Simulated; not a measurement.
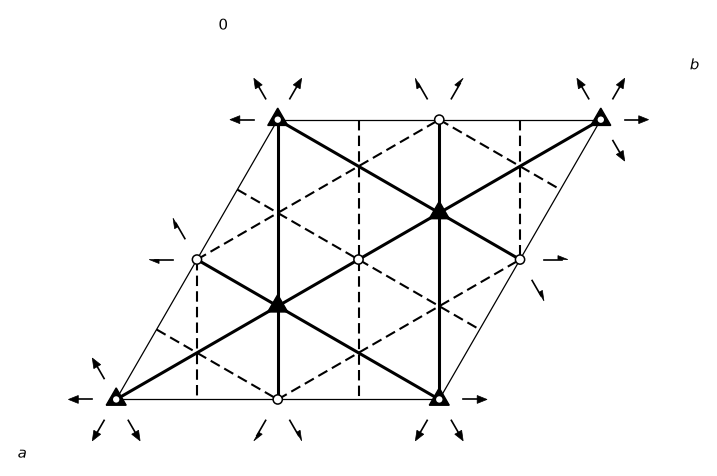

Symmetry elements of a space group, projected down c, computed from the operations of a computed or model structure of composition ScAl2, which need not be its known form.

Symbols follow the International Tables: origin at the upper left, the third axis towards the viewer; heavy, dashed, dotted, dash-dotted and dash-dot-dot lines are mirror, in-plane glide, out-of-plane glide, diagonal (n; with arrows d) and double (e) glide planes seen edge on; arrows at the rim are 2 (full head) and 2₁ (half head) axes in the plane; the corner sign is a plane parallel to the page; fractions are heights. Handed screw axes carry their printed symbol instead of tails.

Question: Which space group is it?

Answer: P-3m1 (No. 164); primitive trigonal (hexagonal lattice), point group -3m, 12 general positions a cell.

Question: List the elements shown.

Answer: −3 axes along c at (0, 0); 3 axes along c at (1/3, 2/3), (2/3, 1/3); inversion centres at (0, 0), (0, 1/2), (1/2, 0), (1/2, 1/2); mirror planes holding c and [1 2 0] or [2 1 0] or [−1 1 0]; in-plane glide planes holding c and [1 2 0] or [2 1 0] or [−1 1 0]; 2 axes along [1 1 0] at height 0; 2 axes along a at height 0; 2 axes along b at height 0; 2₁ axes along [1 1 0] at height 0; 2₁ axes along a at height 0; 2₁ axes along b at height 0. Heights repeat every half period; positions are (a, b) fractions, modulo 1.

Question: Write the general positions (in any order).

Answer: x, y, z; −x, −y, −z; −y, x−y, z; y, −x+y, −z; −x+y, −x, z; x−y, x, −z; y, x, −z; −y, −x, z; x−y, −y, −z; −x+y, y, z; −x, −x+y, −z; x, x−y, z

Run time: the PBE cell relaxation behind this (3 atoms in its input) took 25 s on one thread of Arm Neoverse V1, with a peak memory of 0.5 GiB. Launch command: `dft run input.yaml --threads 1 --pin off --max-ram 2048MiB --backend cpu --events-out ev --progress --plain --runs-dir out`. The host was shared, so the time is rough. The program was a development build.
